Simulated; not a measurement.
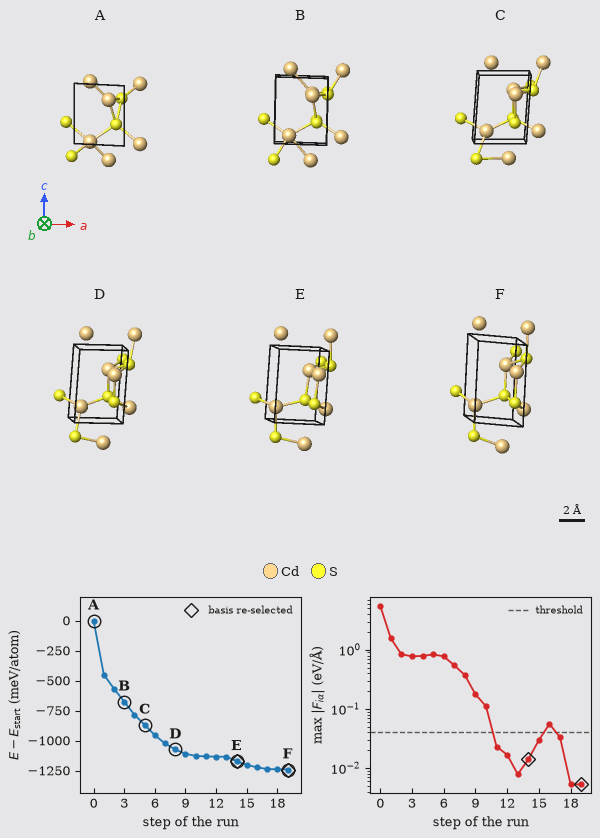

Frames of a relaxation of solid CdS (a generated structure, set up in P1) (coarse preliminary run), marked on the history of the run. The picture is a ball-and-stick view of the cell of the calculation, seen along the b axis.

Theory: DFT PBE, scalar-relativistic, plane waves, PAW. Settings: plane-wave cutoff 420 eV; k-point mesh 4 × 4 × 4; occupations gaussian; smearing width 0.1 eV; no spin polarisation; cell and atoms relaxed; force threshold 0.04 eV/Å; at most 70 steps.

Describe the path.

Answer. The energy falls by 1241 meV per atom in 17 accepted moves (19 points after the start). Largest force component: 5.6 eV/Å at the start, 0.0053 eV/Å at the end. The pressure goes from 22.14 to 0.08 GPa. The SCF was repeated twice at an unchanged geometry on a basis and grid sized afresh for the cell, which shifted the energy by 36.9 meV per atom at most. A Cd atom moves most relative to the cell: 1.25 Å roughly along [−2 −2 1]. By element the largest moves are Cd 1.25 Å, S 0.80 Å. Cell: a 4.141 → 4.207 Å (+1.6 %), b 4.470 → 4.200 Å (−6.0 %), c 5.275 → 6.795 Å (+28.8 %), α 110.1° → 90.5°, β 90.2° → 89.7°, γ 97.0° → 119.9°. Volume +14.5 %. Some distances before and after: Cd–S 4.791 → 2.567 Å, Cd–Cd 2.234 → 4.181 Å, S–S 2.404 → 4.164 Å, Cd–S 3.559 → 2.567 Å. New near contacts form: Cd–S (3.56 → 2.57 Å), Cd–S (4.79 → 2.57 Å). Near contacts open: Cd–Cd (2.23 → 4.18 Å). Among the angles between lasting bonds that change: S–Cd–S 60.2° → 108.5°, S–Cd–S 145.4° → 108.7°, Cd–S–Cd 142.8° → 108.3°. The space group, which depends on the tolerance, stays P1 (No. 1). The run took 3.5 min on 1 thread of Arm Neoverse V1 (shared host), peak memory 0.38 GiB. Energy changes below include the shifts from bases selected anew. From step 0 to 3: a Cd atom moves most (0.39 Å), volume +19.6 %, energy −675 meV per atom. From step 3 to 5: an S atom moves most (0.32 Å), volume −3.5 %, energy −193 meV per atom. From step 5 to 8: a Cd atom moves most (0.45 Å), volume −7.8 %, energy −206 meV per atom. From step 8 to 14: a Cd atom moves most (0.46 Å), volume +1.3 %, energy −97.2 meV per atom. From step 14 to 19: an S atom moves most (0.18 Å), volume +6.3 %, energy −69.6 meV per atom.
